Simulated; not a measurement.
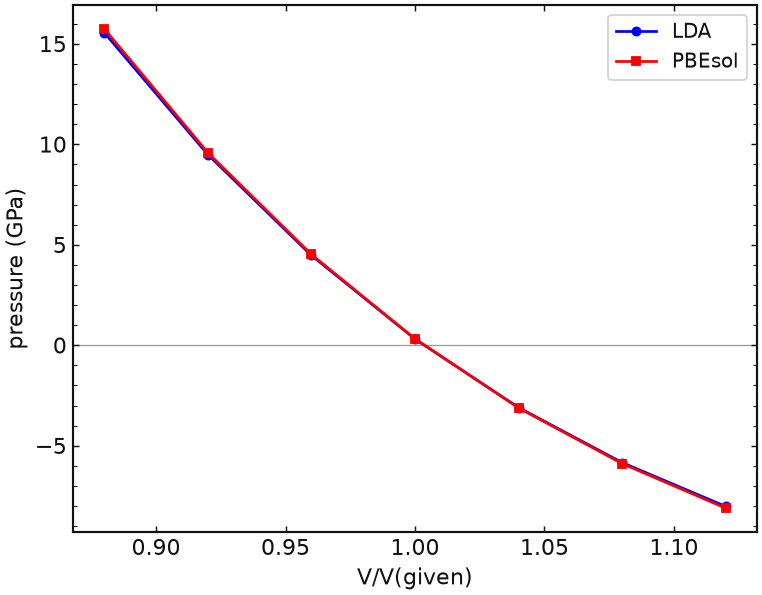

How it was computed, with an electronic-structure code: plane-wave DFT, scalar-relativistic PAW made under PBE with cores redone for the functional, no dispersion; the given relaxed cell is scaled uniformly, energy at zero smearing counts from the unscaled cell, pressure at the given Fermi-Dirac smearing is positive in compression. All runs: no spin polarisation.

wave cutoff 420 eV; smearing width 0.1 eV; k mesh 16×16×16.

**Figure.** Pressure against V/V(given), with one curve for each functional, for Si (space group Fm-3m).

V(given) differs: LDA 13.88 Å³/atom, PBEsol 14.03 Å³/atom.

The fitted equilibrium volumes, smallest first, are LDA 13.91, PBEsol 14.06 Å³/atom. The fitted bulk moduli, smallest first, are LDA 93.2, PBEsol 94.1 GPa. For LDA, the pressure falls from 15.56 GPa at V/V(given) 0.88 to −8.02 GPa at 1.12, and changes sign near 1.00. For PBEsol, the pressure falls from 15.75 GPa at V/V(given) 0.88 to −8.11 GPa at 1.12, and changes sign near 1.00.

Cost: 14 timed runs behind this took 0.43 to 0.86 s of wall time each (median 0.64 s), on 2 threads of Arm Neoverse V1 or Arm Neoverse V2. The hosts were shared, so the times are rough. The program was a development build.
